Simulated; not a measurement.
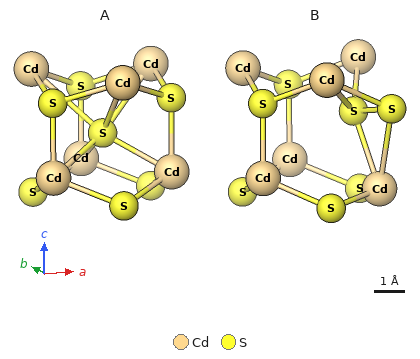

Two geometries of a defect cell of composition Cd48S49 (cell charge +1), drawn at one scale. One is the start of a relaxation, the other its converged end. The picture is a ball-and-stick view of the atoms within 4.2 Å of the atom that moves most (axes of the cell of the calculation (origin shifted)), seen slightly off an axis.

The calculation used DFT, PBEsol, PAW, plane waves. Settings: plane-wave cutoff 420 eV; k-point mesh 1 × 1 × 1; mesh shifted by (0.25, 0.25, 0.25); collinear spin; atoms relaxed in a fixed cell; force threshold 0.03 eV/Å; at most 80 steps.

### Which of the two is the end point?

Structure B is the relaxed one. Over 19 geometry steps the energy falls by 2.410 eV per cell of the calculation. Largest force component: 1 eV/Å at the start, 0.022 eV/Å at the end. The forces were under the threshold at step 12 (counted from 0), but the run went on from there. An S atom moves most: 1.55 Å roughly along [3 −1 2]. By element the largest moves are S 1.55 Å, Cd 0.58 Å. The cell stays as it was. Among the contacts that change: Cd–S 2.481 → 3.968 Å, Cd–S 2.700 → 4.025 Å, Cd–S 2.649 → 3.695 Å, S–S 2.741 → 3.565 Å. New near contacts form, among them: S–S (2.67 → 2.04 Å). Near contacts open, among them: Cd–S (2.48 → 3.97 Å), Cd–S (2.65 → 3.69 Å), Cd–S (2.70 → 4.03 Å). The program noted that the starting moments weren't kept. The run took 52 s on 1 × NVIDIA GB200 with 8 threads of Arm Neoverse-V2, peak memory 2.6 GiB.

Limits of the set-up: the cell is charged, on a uniform background, and energies carry no finite-size correction.
